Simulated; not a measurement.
# Density-of-states calculation of WO₂ (part 1 of 2)

The run: density-of-states calculation of WO₂ (P4₂/mnm, 6 atoms in the cell). Method and program: DFT with r2SCAN, PAW plane waves, spin-polarised.

The structure is a generated one, with these elements put on the sites of a known structure type; it need not be a known phase. It belongs to a series of runs on one base structure; here: another self-consistent electronic state. Figures and captions count atoms from 1; the log counts them from 0 in places.

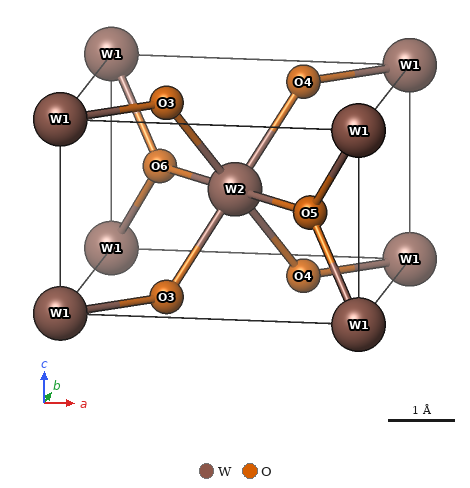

**Figure 1.** The structure (ball-and-stick view of the cell of the calculation, seen at an oblique angle; atoms are numbered from 1 in the order of the input).

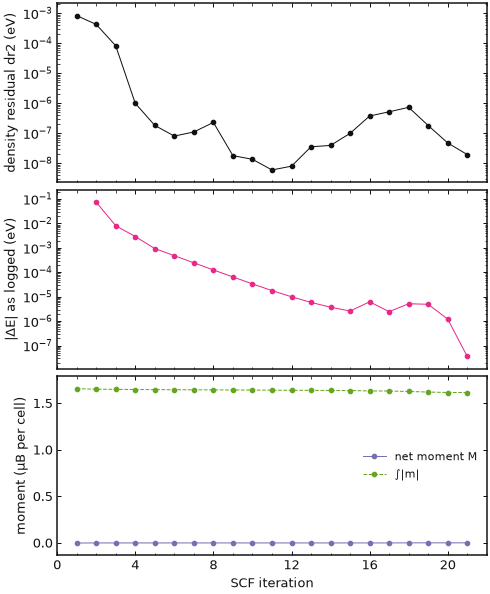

**Figure 2.** Convergence of the self-consistent field: density residual dr2, size of the energy change and magnetic moment against the SCF iteration. The residual falls unevenly and jumps up by a factor of two or more 4 times on the way down. The net moment stays at 0.0 μB per cell.

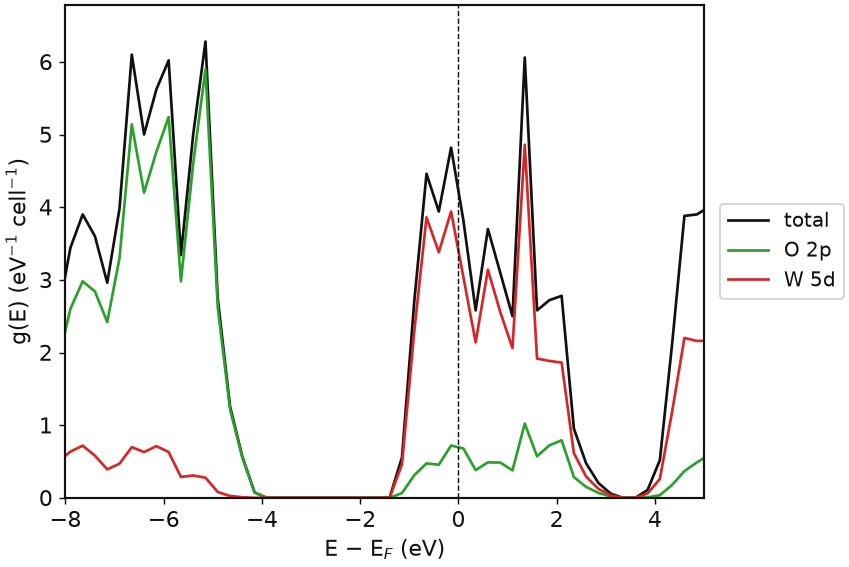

**Figure 3.** Density of states (projected on Löwdin-orthogonalised atomic shells), with energies from the Fermi level. There are states at the Fermi level: a metal at this level of theory.

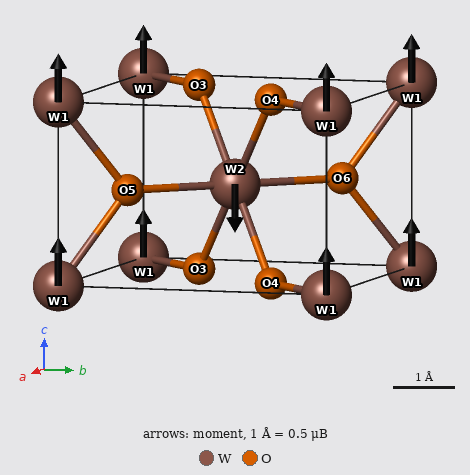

**Figure 4.** Magnetic moments of the sites as black arrows (ball-and-stick view of the cell of the calculation, seen slightly off an axis; atoms are numbered from 1 in the order of the input); small moments hardly show. The run is collinear, so the axis drawn is arbitrary. Site moments: W2 (−0.40 μB); W1 (0.40 μB). They are counted near the atoms and needn't add up to the moment of the cell.

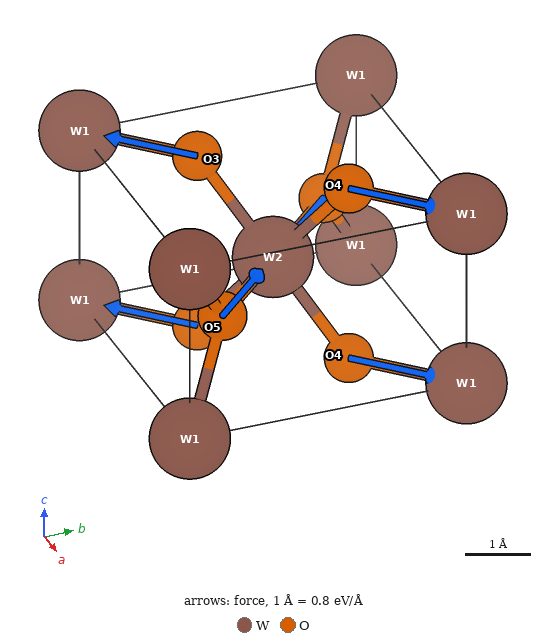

**Figure 5.** Forces on the atoms as blue arrows (ball-and-stick view of the cell of the calculation, seen at an oblique angle; atoms are numbered from 1 in the order of the input). The largest act on all 4 O atoms (1.28 eV/Å). The geometry is not a stationary point of this energy.

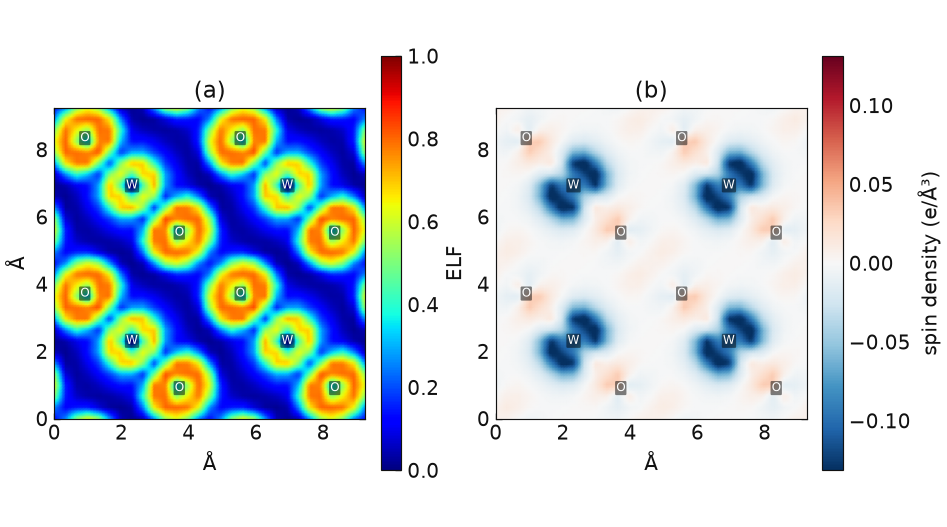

**Figure 6.** (a) electron localisation function; (b) spin density on the plane of lattice vectors 1 and 2 of the input at fractional height 0.500 along vector 3, 2 × 2 cells, interpolated from points about 0.3 Å apart. The plane passes within 0.2 Å of W and O sites. The fields are smooth PAW fields, not the true ones close to the nuclei.

The input and output of the run follow.

**Input file**
```yaml
crystal:
  lattice:
    - [4.62410477, 0.0, 0.0]
    - [0.0, 4.62410477, 0.0]
    - [0.0, 0.0, 3.03966303]
  atoms:
    - { symbol: W, position: [0.0, 0.0, 0.0], spin: 2.0 }
    - { symbol: W, position: [0.5, 0.5, 0.5], spin: -2.0 }
    - { symbol: O, position: [0.304, 0.304, 0.0] }
    - { symbol: O, position: [0.696, 0.696, 0.0] }
    - { symbol: O, position: [0.804, 0.196, 0.5] }
    - { symbol: O, position: [0.196, 0.804, 0.5] }
kpoints:
  mp_grid: { grid: [4, 4, 6], shift: [0.0, 0.0, 0.5] }
magnetization:
  spin_polarized: true
scf:
  occupations: { method: fermi_dirac }
  lower_state_search: "off"
  max_iter: 200
hamiltonian:
  pseudopotentials: { kind: paw }
  xc: r2scan
basis:
  ecutwfc: 500
  fft_grid_basis: typed
output:
  forces: true
  stress: true
  eigenvalues: true
  bader: true
  populations: true
  elf: true
  write_potential: true
  volumetric_format: npy
  dos:
    e_range: [-12, 8]
    de: 0.05
    projected: { site_lists: { O: [O], W: [W] } }
checkpoint:
  read: saved_state
```

**What the program printed**
```
Engine: dft, x86_64-unknown-linux-gnu
Pseudopotentials: kind: paw
Pseudopotential: W, paw, valence charge 14, recommended cutoff 500 eV (meta_gga), W.paw
Pseudopotential: O, paw, valence charge 6, recommended cutoff 500 eV (meta_gga), O.paw
Functional definition: r2SCAN
  parameter k0 = 0.174
  parameter k1 = 0.065
  parameter a1 = 4.9479
  exchange = r2scan_x(k0 = k0, k1 = k1, a1 = a1)
  correlation = r2scan_c
Crystal: 6 atoms, lattice volume = 64.995 Å³
Basis set: ecut = 500 eV, 1679 PW (Γ), exchange–correlation on 144×144×96 points (64 copies of the dense FFT grid, shifted against one another)
Bands: 34, of which v1, the nominal top of the filled ones, is band 26 counted from 1 (25 counted from 0)
Symmetry: 8 space group operations
Space group: Cmmm (ITA 65), of the structure as read, at distance tolerance 4.0e-5 Å
Magnetic group: BNS 136.498 (UNI 1158), of the structure as read, at distance tolerance 4.0e-5 Å
k-points: 21 of 96
Non-local potential: W, projectors of the file, l = 0: 3, l = 1: 2, l = 2: 2, l = 3: 1
Non-local potential: O, projectors of the file, l = 0: 2, l = 1: 2, l = 2: 1
PAW form: soft (Blöchl's): semilocal exchange-correlation on the pseudo side does not see the compensation charge
PAW frozen core: W, regenerated for the run's functional (the file was generated under x = pbe(κ = 0.804, μ = 0.2195149727645171), c = pbe(β = 0.06672455060314922))
PAW frozen core: O, regenerated for the run's functional (the file was generated under x = pbe(κ = 0.804, μ = 0.2195149727645171), c = pbe(β = 0.06672455060314922))
PAW one-centre angular grid: W, 590 points (default); XC on 160 Gauss nodes
PAW one-centre angular grid: O, 302 points (default); XC on 160 Gauss nodes
Initial density: read from a saved state, or passed on in memory by an earlier SCF of this step, an earlier step, the calling program or the single point that the run made first
Starting moments: Σ|m| = 4 μB on 2 of 6 sites; this step starts from the density that it was given
Initial wavefunctions: pseudopotential atomic-orbital guess
Functional: x = r2scan, c = r2scan; τ floored in thin density (d = 2e-4 eV/Å³)
iter 1 solved again at ethr=1.52e-6 eV; its pass at ethr=3.10e-3 eV (dr2=7.93e-4 eV) is discarded
```

Run time: the run behind this (6 atoms in its input) took 69 s of wall time on one thread (processor not recorded). The program was a development build.
